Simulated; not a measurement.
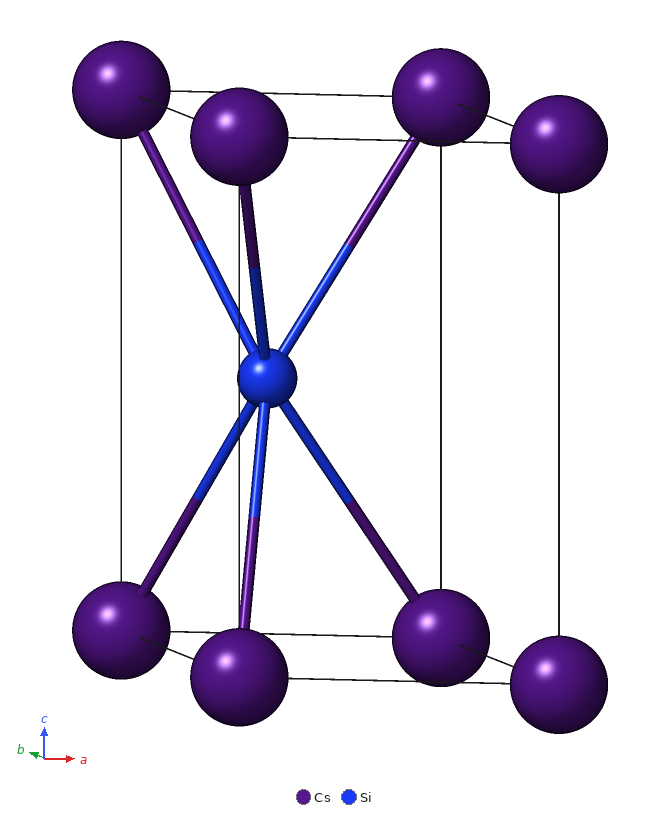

The image is a ball-and-stick drawing of a crystal, viewed slightly off an axis. Lines trace the edges of the conventional unit cell. Cell: a = 3.62 Å, b = 3.62 Å, c = 6.12 Å, α = 90.00°, β = 90.00°, γ = 120.00°.

The cell started as a structure type filled with these elements by a generator (whether the compound takes this form wasn't checked). Earlier steps of the study may have refined or changed the cell and positions. It was run through an electronic-structure code as a DFT input.

### Characterise what is shown.

The structure is one of CsSi. The lattice is primitive hexagonal and the space group P-6m2 (No. 187). In the cell are 1 Cs, 1 Si, which makes 1 formula unit. Around each Si lie six Cs at about 3.7 Å. The bonds build a three-dimensional framework.

Theory: DFT PBE, scalar-relativistic, plane waves, PAW. Numerical settings: a kinetic-energy cutoff of 420 eV, the zone sampled with 18×18×10 points, Gaussian smearing of 0.1 eV, no spin polarisation.

### What does the calculation say: metal or gapped?

No gap: in this calculation bands cross the Fermi level.

### What does a Bader analysis give?

Cs +0.56 e; Si -0.56 e.

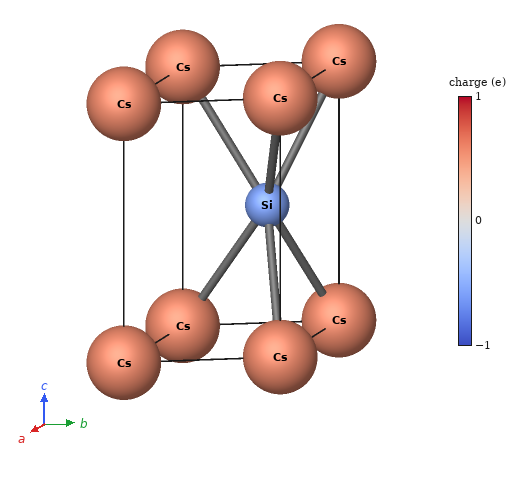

The atoms coloured by those charges. The run's cell of 2 atoms is drawn.

### Do the forces and the stress vanish for this geometry?

Yes. All forces vanish to within 0.01 eV/Å. The pressure is 0.0 GPa, close to zero.

The PBE single point behind this (2 atoms in its input) took 46 s of wall time on one thread of Arm Neoverse V2, with a peak memory of 0.51 GiB. The command was `dft run input.yaml --threads 1 --pin off --max-ram 2048MiB --backend cpu --events-out ev --progress --plain --runs-dir out`. The host was shared, so the time is rough. The program was a development build.
